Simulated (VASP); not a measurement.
**CoO with r2SCAN + rVV10: from relaxation to properties**

Wanted: the relaxed cell of CoO and its properties. The steps: magnetic order: ferromagnetic, magnetic order: antiferromagnetic, q = (0, 0, 1/2), magnetic order: antiferromagnetic, q = (1/2, 1/2, 1/2), magnetic order: antiferromagnetic, q = (1/2, 0, 0), the orders side by side, relaxing cell and atoms (r2SCAN + rVV10), second relaxation, density, ELF and potential (r2SCAN + rVV10), band structure (r2SCAN + rVV10), total and projected DOS (r2SCAN + rVV10), vibrations at Γ (r2SCAN + rVV10), field gradients at the nuclei (r2SCAN + rVV10) and a single point (r2SCAN + rVV10), changed input. The start is a cell from a database of measured crystal structures.

Method: r2SCAN with rVV10, spin-polarised from a ferromagnetic start (one magnetic atom a cell); plane waves and PAW (Co, O), in the first sound run; inputs show where later runs differ, in VASP 6.6.1.

**1. The structure**

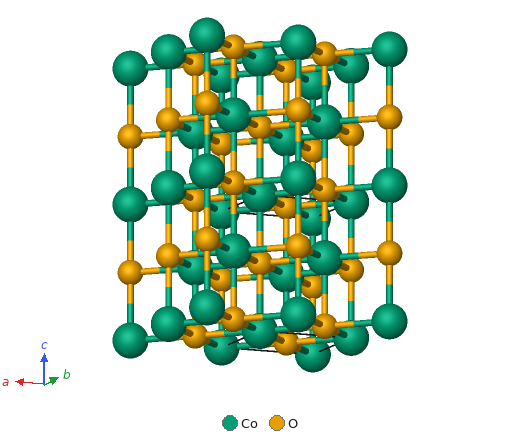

Start, viewed from a free direction; cobalt teal, oxygen orange. 2×2×2 cells are drawn. This picture shows the conventional cell, with its axes. Some periodic images of atoms are drawn too.

Structure file:

```
Co O
1.0
    -1.50800    1.50800    2.10725
     1.50800   -1.50800    2.10725
     1.50800    1.50800   -2.10725
Co O
1 1
Direct
  0.00000 0.00000 0.00000
  0.50000 0.50000 0.00000
```

**2. Magnetic order: ferromagnetic**

The properties of a magnet depend on its order, so a few collinear patterns are compared first on the cell as listed, beginning with all moments parallel. r2SCAN adds the kinetic-energy density, costs more than a GGA and is run with LASPH. LUSE_VDW switches on a nonlocal correlation term for dispersion.

File INCAR:

```
SYSTEM = CoO
PREC = Accurate
ENCUT = 520
EDIFF = 1E-06
NELM = 100
ISMEAR = 0
SIGMA = 0.05
LREAL = .FALSE.
ALGO = Normal
METAGGA = R2SCAN
LUSE_VDW = .TRUE.
IVDW_NL = 2
BPARAM = 11.95
CPARAM = 0.0093
LASPH = .TRUE.
NBANDS = 16
ISPIN = 2
MAGMOM = 2 0
LMAXMIX = 4
LORBIT = 11
LWAVE = .FALSE.
LCHARG = .FALSE.
KPAR = 4
ISIF = 2
```

File POSCAR:

```
CoO
1.0
   -1.5080000000      1.5080000000      2.1072475377
    1.5080000000     -1.5080000000      2.1072475377
    1.5080000000      1.5080000000     -2.1072475377
Co O
1 1
Direct
    0.0000000000      0.0000000000      0.0000000000
    0.5000000000      0.5000000000      0.0000000000
```

File KPOINTS:

```
Automatic mesh
0
Gamma
10 10 10
0 0 0
```

Potentials, in the order of the species: Co and O (PBE family, release 64).

Command:

```
mpirun -np 4 vasp_std
```

The log of the run:

```text
[banner, memory and clock lines left out]
running    4 mpi-ranks, on    1 nodes
 distrk:  each k-point on    1 cores,    4 groups
 distr:  one band on    1 cores,    1 groups

 POSCAR found type information on POSCAR CoO
 POSCAR found :  2 types and       2 ions
|                                                                             |
|               ----> ADVICE to this user running VASP <----                  |
|                                                                             |
|     You have switched on vdW-DFT.                                           |
|     This routine was written and supplied by Jiri Klimes. We recommend      |
|     that you carefully read and cite the following publications:            |
|       J. Klimes, D.R. Bowler, A. Michelides                                 |
|          J. Phys.: Cond Matt. 22 022201 (2010)                              |
|       J. Klimes, D.R. Bowler, A. Michelides                                 |
|          Phys. Rev. B. 83, 195131 (2011)                                    |
|     and references therein.                                                 |
|                                                                             |

|                                                                             |
|               ----> ADVICE to this user running VASP <----                  |
|                                                                             |
|     You enforced a specific xc type in the INCAR file but a different       |
|     [... a line on the potential file left out ...]
|     I HOPE YOU KNOW WHAT YOU ARE DOING!                                     |
|                                                                             |

 LDA part: xc-table for (None), standard interpolation
 POSCAR, INCAR and KPOINTS ok, starting setup
 FFT: planning ... GRIDC
 FFT: planning ... GRID_SOFT
 FFT: planning ... GRID
 WAVECAR not read
 entering main loop
       N       E                     dE             d eps       ncg     rms          rms(c)
Total rVV10 correction in eV:      0.3599450    16.5617763
Total rVV10 correction in eV:      0.3599450    16.5617763
Total rVV10 correction in eV:      0.3599450    16.5617763
Total rVV10 correction in eV:      0.3599450    16.5617763
DAV:   1     0.637261426254E+02    0.63726E+02   -0.69664E+03  6664   0.112E+03
DAV:   2    -0.224148724139E+02   -0.86141E+02   -0.74683E+02  7408   0.235E+02
DAV:   3    -0.264683126788E+02   -0.40534E+01   -0.39995E+01  7800   0.563E+01
DAV:   4    -0.265179080058E+02   -0.49595E-01   -0.49583E-01  8720   0.583E+00
DAV:   5    -0.265192734799E+02   -0.13655E-02   -0.13655E-02  8368   0.911E-01    0.177E+01
Total rVV10 correction in eV:      0.3570205    16.5617769
Total rVV10 correction in eV:      0.3570205    16.5617769
Total rVV10 correction in eV:      0.3570205    16.5617769
Total rVV10 correction in eV:      0.3570205    16.5617769
DAV:   6    -0.215409980153E+02    0.49783E+01   -0.22798E+01  7480   0.837E+01    0.216E+01
Total rVV10 correction in eV:      0.3616420    16.5617768
Total rVV10 correction in eV:      0.3616420    16.5617768
Total rVV10 correction in eV:      0.3616420    16.5617768
Total rVV10 correction in eV:      0.3616420    16.5617768
DAV:   7    -0.206983032378E+02    0.84269E+00   -0.62189E+00  8000   0.525E+01    0.902E+00
Total rVV10 correction in eV:      0.3678887    16.5617769
Total rVV10 correction in eV:      0.3678887    16.5617769
Total rVV10 correction in eV:      0.3678887    16.5617769
Total rVV10 correction in eV:      0.3678887    16.5617769
DAV:   8    -0.206939038360E+02    0.43994E-02   -0.29896E-01  9456   0.661E+00    0.418E+00
Total rVV10 correction in eV:      0.3716379    16.5617769
Total rVV10 correction in eV:      0.3716379    16.5617769
Total rVV10 correction in eV:      0.3716379    16.5617769
Total rVV10 correction in eV:      0.3716379    16.5617769
DAV:   9    -0.207574417800E+02   -0.63538E-01   -0.36464E-01  9552   0.734E+00    0.151E+00
Total rVV10 correction in eV:      0.3696365    16.5617768
Total rVV10 correction in eV:      0.3696365    16.5617768
Total rVV10 correction in eV:      0.3696365    16.5617768
Total rVV10 correction in eV:      0.3696365    16.5617768
DAV:  10    -0.207464341284E+02    0.11008E-01   -0.24719E-02  9320   0.249E+00    0.102E+00
Total rVV10 correction in eV:      0.3691525    16.5617768
Total rVV10 correction in eV:      0.3691525    16.5617768
Total rVV10 correction in eV:      0.3691525    16.5617768
Total rVV10 correction in eV:      0.3691525    16.5617768
DAV:  11    -0.207394792534E+02    0.69549E-02   -0.16973E-02  9144   0.237E+00    0.317E-01
Total rVV10 correction in eV:      0.3696652    16.5617768
Total rVV10 correction in eV:      0.3696652    16.5617768
Total rVV10 correction in eV:      0.3696652    16.5617768
Total rVV10 correction in eV:      0.3696652    16.5617768
DAV:  12    -0.207390374219E+02    0.44183E-03   -0.41448E-03  8976   0.700E-01    0.204E-01
Total rVV10 correction in eV:      0.3695481    16.5617768
Total rVV10 correction in eV:      0.3695481    16.5617768
Total rVV10 correction in eV:      0.3695481    16.5617768
Total rVV10 correction in eV:      0.3695481    16.5617768
DAV:  13    -0.207389055582E+02    0.13186E-03   -0.34066E-04  8872   0.284E-01    0.836E-02
Total rVV10 correction in eV:      0.3695719    16.5617768
Total rVV10 correction in eV:      0.3695719    16.5617768
Total rVV10 correction in eV:      0.3695719    16.5617768
Total rVV10 correction in eV:      0.3695719    16.5617768
DAV:  14    -0.207390044172E+02   -0.98859E-04   -0.91887E-05  9360   0.179E-01    0.287E-02
Total rVV10 correction in eV:      0.3695498    16.5617768
Total rVV10 correction in eV:      0.3695498    16.5617768
Total rVV10 correction in eV:      0.3695498    16.5617768
Total rVV10 correction in eV:      0.3695498    16.5617768
DAV:  15    -0.207390126788E+02   -0.82616E-05   -0.12381E-05 10056   0.494E-02    0.156E-02
Total rVV10 correction in eV:      0.3695485    16.5617768
Total rVV10 correction in eV:      0.3695485    16.5617768
Total rVV10 correction in eV:      0.3695485    16.5617768
Total rVV10 correction in eV:      0.3695485    16.5617768
DAV:  16    -0.207390147051E+02   -0.20264E-05   -0.30826E-06  7320   0.411E-02    0.710E-03
Total rVV10 correction in eV:      0.3695456    16.5617768
Total rVV10 correction in eV:      0.3695456    16.5617768
Total rVV10 correction in eV:      0.3695456    16.5617768
Total rVV10 correction in eV:      0.3695456    16.5617768
DAV:  17    -0.207390118100E+02    0.28951E-05   -0.75990E-07  4224   0.137E-02    0.253E-03
Total rVV10 correction in eV:      0.3695439    16.5617768
Total rVV10 correction in eV:      0.3695439    16.5617768
Total rVV10 correction in eV:      0.3695439    16.5617768
Total rVV10 correction in eV:      0.3695439    16.5617768
DAV:  18    -0.207390109499E+02    0.86013E-06   -0.23351E-07  3856   0.891E-03
Total rVV10 correction in eV:      0.3695455    16.5617768
Total rVV10 correction in eV:      0.3695455    16.5617768
Total rVV10 correction in eV:      0.3695455    16.5617768
Total rVV10 correction in eV:      0.3695455    16.5617768
Total rVV10 correction in eV:      0.3695447    16.5617768
Total rVV10 correction in eV:      0.3695447    16.5617768
Total rVV10 correction in eV:      0.3695447    16.5617768
Total rVV10 correction in eV:      0.3695447    16.5617768
   1 F= -.20739011E+02 E0= -.20737956E+02  d E =-.210915E-02  mag=     3.0000
```

Wall time 43 s (4 MPI ranks of Intel Xeon 6975P-C (Granite Rapids), shared host); peak memory 0.97 GiB; 2.8 min of CPU time.

The logs omit lines about the potential files and the build; timing stands in the text.

OUTCAR, selected parts (step 2):

```text
ion  position               nearest neighbor table
   1  0.000  0.000  0.000-   2 2.11   2 2.11   2 2.13   2 2.13   2 2.13   2 2.13
   2  0.500  0.500  0.000-   1 2.11   1 2.11   1 2.13   1 2.13   1 2.13   1 2.13

  LATTYP: Found a body centered tetragonal cell.
 ALAT       =     3.0160000000
 C/A-ratio  =     1.3973790038

 Subroutine GETGRP returns: Found 16 space group operations
 (whereof 16 operations were pure point group operations)

The static configuration has the point symmetry D_4h.

 Found    102 irreducible k-points:

   k-points           NKPTS =    102   k-points in BZ     NKDIM =    102   number of bands    NBANDS=     16

   dimension x,y,z NGX =    24 NGY =   24 NGZ =   24
   dimension x,y,z NGXF=    48 NGYF=   48 NGZF=   48

   ENCUT  =  520.0 eV  38.22 Ry    6.18 a.u.   5.57  5.57  5.57*2*pi/ulx,y,z

   NELECT =      15.0000    total number of electrons

 k-points in reciprocal lattice and weights: Automatic mesh
   0.00000000  0.00000000  0.00000000       0.001
   0.10000000  0.00000000  0.00000000       0.008
   0.20000000  0.00000000  0.00000000       0.008
   0.30000000  0.00000000  0.00000000       0.008
   0.40000000  0.00000000  0.00000000       0.008
   0.50000000  0.00000000 -0.00000000       0.004
   0.10000000  0.10000000  0.00000000       0.008
   0.20000000  0.10000000  0.00000000       0.016
   0.30000000  0.10000000 -0.00000000       0.016
[...]
-0.40000000 -0.40000000  0.40000000       0.002
   0.50000000  0.50000000  0.50000000       0.001

 average (electrostatic) potential at core
       1 -85.9150       2 -71.4141

 E-fermi :   7.9855

 spin component 1
 k-point     1 :       0.0000    0.0000    0.0000
  band No.  band energies     occupation
    ...
      5       4.0191      1.00000
      6       4.4727      1.00000
      7       4.6190      1.00000
      8       4.6190      1.00000
      9       4.8726      1.00000
     10       9.2759      0.00000
     11      25.3838      0.00000
     12      26.4405      0.00000
     13      26.4407      0.00000
     14      26.7897      0.00000
    ...

 k-point     2 :       0.1000    0.0000    0.0000
  band No.  band energies     occupation
    ...
      5       4.0043      1.00000
      6       4.3599      1.00000
      7       4.9050      1.00000
      8       5.2994      1.00000
      9       5.3184      1.00000
     10       9.9615      0.00000
     11      23.4210      0.00000
     12      26.1198      0.00000
     13      26.3662      0.00000
     14      27.5835      0.00000
    ...

 k-point     3 :       0.2000    0.0000    0.0000
  band No.  band energies     occupation
    ...
      5       4.1732      1.00000
      6       4.4563      1.00000
      7       5.1768      1.00000
      8       6.1114      1.00000
      9       6.1969      1.00000
     10      11.3400      0.00000
     11      21.0309      0.00000
     12      24.8698      0.00000
     13      25.1342      0.00000
     14      28.0300      0.00000
    ...

 k-point     4 :       0.3000    0.0000    0.0000
  band No.  band energies     occupation
    ...
      5       4.3897      1.00000
      6       4.6671      1.00000
      7       5.4416      1.00000
      8       6.8518      1.00000
      9       6.9409      1.00000
     10      12.6107      0.00000
     11      19.1579      0.00000
     12      23.3563      0.00000
     13      23.6156      0.00000
     14      28.3588      0.00000
    ...

 k-point     5 :       0.4000    0.0000    0.0000
  band No.  band energies     occupation
    ...
      5       4.5710      1.00000
      6       4.8625      1.00000
      7       5.6854      1.00000
      8       7.3604      1.00000
      9       7.4449      1.00000
     10      13.2910      0.00000
     11      18.1679      0.00000
     12      22.2675      0.00000
     13      22.5199      0.00000
     14      28.7946      0.00000
    ...

 k-point     6 :       0.5000    0.0000   -0.0000
  band No.  band energies     occupation
    ...
      5       4.6418      1.00000
      6       4.9421      1.00000
      7       5.7907      1.00000
      8       7.5428      1.00000
      9       7.6248      1.00000
     10      13.4225      0.00000
     11      17.9429      0.00000
     12      21.8763      0.00000
     13      22.1257      0.00000
     14      29.0683      0.00000
    ...

  Total       -0.4377033     -0.4377033     -1.5089932      0.0000000     -0.0000000      0.0000000
  in kB      -36.5857656    -36.5857656   -126.1303631      0.0000000     -0.0000000      0.0000000
  external PRESSURE =     -66.4339648 kB  Pullay stress =       0.0000000 kB

  energy-cutoff  :      520.00
  volume of cell :       19.17
      direct lattice vectors                 reciprocal lattice vectors
    -1.508000000  1.508000000  2.107247538     0.000000000  0.331564987  0.237276348
     1.508000000 -1.508000000  2.107247538     0.331564987  0.000000000  0.237276348
     1.508000000  1.508000000 -2.107247538     0.331564987  0.331564987  0.000000000

 POSITION                                       TOTAL-FORCE (eV/Angst)
 -----------------------------------------------------------------------------------
      0.00000      0.00000      0.00000         0.000000     -0.000000     -0.000000
      0.00000      0.00000      2.10725        -0.000000      0.000000      0.000000
 -----------------------------------------------------------------------------------
    total drift:                               -0.000000      0.000000     -0.000000

  FREE ENERGIE OF THE ION-ELECTRON SYSTEM (eV)
  ---------------------------------------------------
  free  energy   TOTEN  =       -20.7390109499 eV

  energy  without entropy=      -20.7369018007  energy(sigma->0) =      -20.73795638

 total charge
# of ion       s       p       d       tot
------------------------------------------
    1        0.300   0.373   7.104   7.776
    2        1.555   3.477   0.000   5.033
--------------------------------------------------
tot          1.855   3.850   7.104  12.809

 magnetization (x)
# of ion       s       p       d       tot
------------------------------------------
    1        0.024   0.020   2.653   2.697
    2        0.029   0.256   0.000   0.285
--------------------------------------------------
tot          0.053   0.276   2.653   2.982

[... 6 further parts left out ...]
```

The PAW data sets were made with PBE, which is usual practice but a small mismatch for other functionals. At this level the cell is under a tension of 6.6 GPa, so at these settings it is away from equilibrium. Oxides and halides of Co are often magnetic insulators, and a metal at this level, without U or exact exchange, may be an artefact.

This step gave:

| Item | Value |
| --- | --- |
| SCF cycles | 18 |
| electrons | 15 |
| bands | 16 |
| irreducible k-points | 102 |
| symmetry operations | 16 |
| free energy (TOTEN) | -20.74 eV |
| energy at zero smearing | -20.74 eV |
| Fermi energy | 7.986 eV |
| pressure | -6.643 GPa |
| moment of the cell, from the last line of the log | 3 μB |
| metallic | yes |

Spin moment in the PAW sphere by atom:

| atom | spin moment in the PAW sphere (μB) |
| --- | --- |
| Co1 | 2.70 |
| O2 | 0.28 |

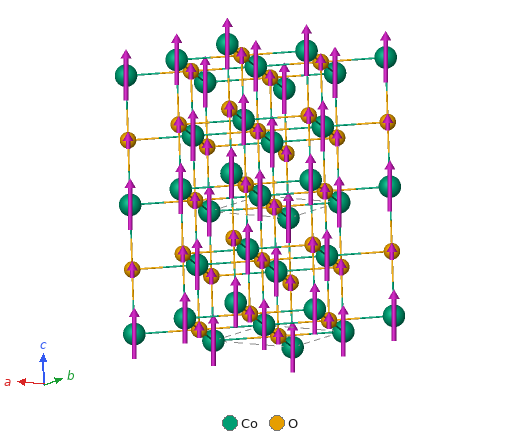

Spin moment in the PAW sphere as arrows, the longest 2.70 μB. Up and down stand for the sign. Arrows give size and sign along the axis of quantisation, drawn up and down the page. Each arrow also spans its atom, so small moments look longer than they are. 2×2×2 conventional cells are drawn. Some periodic images of atoms are drawn too.

The run ends ferromagnetic with a largest moment of 2.70 μB, and the mesh shows no gap.

[end of part 1 of 9]

[Lines on the potential files, build, host, timing and source positions are cut from VASP's logs without a mark.]

[Logs are printed without paths, hosts, clocks, repeated set-up lines and the standing remarks that a program may print on its own settings, such as how far it seeks lower states.]

[Hosts, paths, dates, database ids (printed as entryN), source tags and the programs' standing remarks are cut or masked in the printed files.]

[A measured line is paired with the nearest computed mode of its activity, which favours agreement.]

[In band tables of VASP the shares of atoms and orbitals are scaled to a sum of 1 inside the atoms' spheres.]
